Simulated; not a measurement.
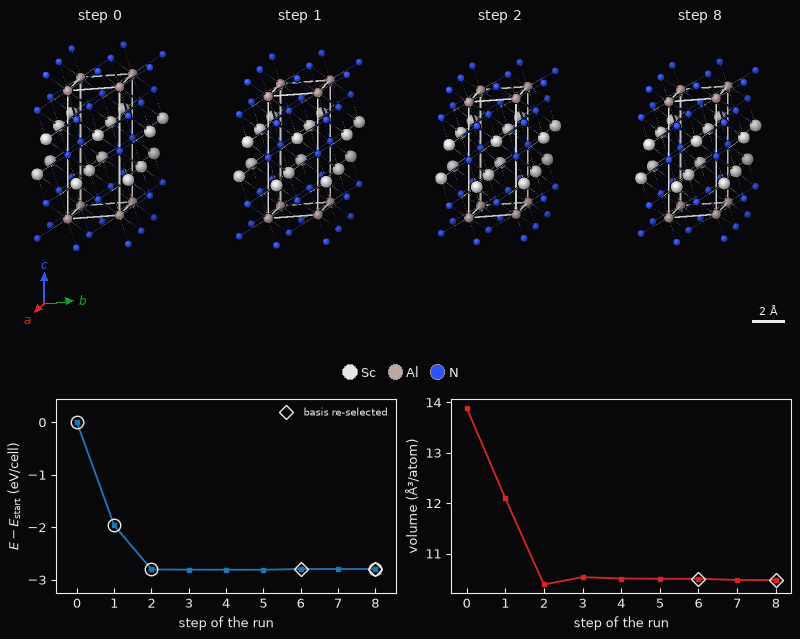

Frames of a relaxation of solid Sc$_{2}$AlN$_{3}$ (a generated structure, set up in P-3m1) (coarse preliminary run), marked on the history of the run. The picture is a ball-and-stick view of the cell of the calculation, seen slightly off an axis.

The calculation used DFT PBE, scalar-relativistic, plane waves, PAW. Set-up: plane-wave cutoff 420 eV; k-point mesh 6 × 6 × 2; occupations gaussian; smearing width 0.1 eV; no spin polarisation; cell and atoms relaxed; force threshold 0.04 eV/Å; at most 70 steps.

> Describe the path.

The largest moves relative to the cell, 0.12 Å, are those of N atoms. By element the largest moves are N 0.12 Å, Sc 0.06 Å. Al stays in place. The volume changes by −24.6 %, with a = b 3.400 → 3.102 Å (−8.8 %), c 8.328 → 7.542 Å (−9.4 %). Among the contacts that change: Sc–Sc 3.400 → 3.102 Å, Al–N 2.404 → 2.121 Å, Sc–Sc 3.400 → 3.191 Å, N–Sc 2.404 → 2.222 Å. Among the angles between lasting bonds that change: N–Al–N 90.0° → 94.0°, Al–N–Al 90.0° → 94.0°, N–Al–N 90.0° → 86.0°. The space group stays P-3m1 (No. 164). After 6 accepted moves (8 points after the start) the energy has fallen by 2.794 eV per cell of the calculation. The largest force component goes from 0.68 to 0.011 eV/Å. The pressure goes from −32.00 to 0.06 GPa. The SCF was repeated twice at an unchanged geometry on a basis and grid sized afresh for the cell, which shifted the energy by 14.4 meV per cell of the calculation at most. Energy changes below include the shifts from bases selected anew. From step 0 to 1: N atoms move most (0.04 Å), volume −12.9 %, energy −1.962 eV per cell of the calculation. From step 1 to 2: N atoms move most (0.10 Å), volume −14.1 %, energy −0.839 eV per cell of the calculation. From step 2 to 8: volume +0.9 %, energy +7.8 meV per cell of the calculation.

```
step  E − E(0), meV/atom  largest force component, eV/Å  pressure, GPa  volume, Å³/atom                      note
   0                0.00                         0.6792         -32.00           13.897                          
   1             -327.04                         0.8781         -21.35           12.099                          
   2             -466.90                         0.2536           2.26           10.388                          
   3             -467.58                         0.1737          -0.63           10.534                          
   4             -467.78                         0.0517          -0.08           10.507                          
   5             -467.94                         0.0033           0.00           10.501                          
   6             -465.54                         0.0032          -0.41           10.501  same geometry, new basis
   7             -465.63                         0.0114           0.07           10.478                          
   8             -465.60                         0.0113           0.06           10.478  same geometry, new basis
```

The PBE cell relaxation behind this (6 atoms in its input) took 8.2 s of wall time on one thread of AMD EPYC 9R45 (Zen 5), with a peak memory of 0.4 GiB. Launch command: `dft run input.yaml --threads 1 --pin off --max-ram 2560MiB --backend cpu --events-out ev --progress --plain --runs-dir out`. The host was shared, so the time is rough. The program was a development build.
